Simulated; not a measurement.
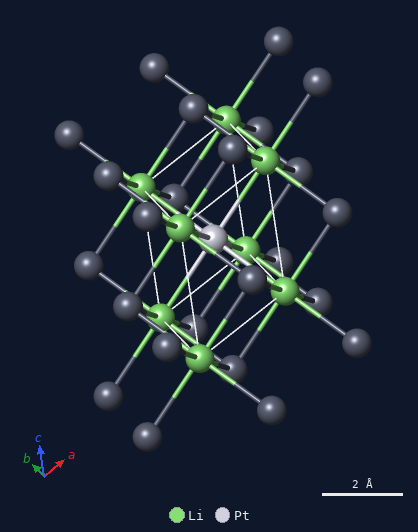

An orthographic ball-and-stick view of the structure, slightly off an axis. The outline marks the simulation cell. Bonded atoms from the next cells complete the picture, in fainter colours.

```
CELL_PARAMETERS angstrom
0.00000 2.39537 2.39537
2.39537 0.00000 2.39537
2.39537 2.39537 0.00000
ATOMIC_POSITIONS crystal
Li 0.00000 0.00000 0.00000
Pt 0.50000 0.50000 0.50000
```

Results below were computed with DFT, PAW plane waves, r2SCAN; the settings were plane-wave cutoff 500 eV, a 12×12×12 mesh of k-points, Gaussian smearing of 0.082 eV, no spin polarisation.

Give the Bader charge of each element.

Answer. Li +0.83 e; Pt -0.83 e.

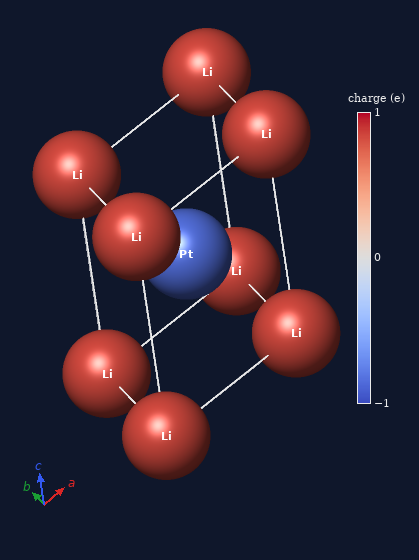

The atoms coloured by those charges.

Shown is a generated cell, made by putting these elements into a known structure type (the compound may or may not exist in this form), as it stood before any relaxation. It was run through an electronic-structure code as a DFT input.

Timing: the run behind this (2 atoms in its input) needed 30 s of wall time on one thread (processor not recorded). The program was a development build.
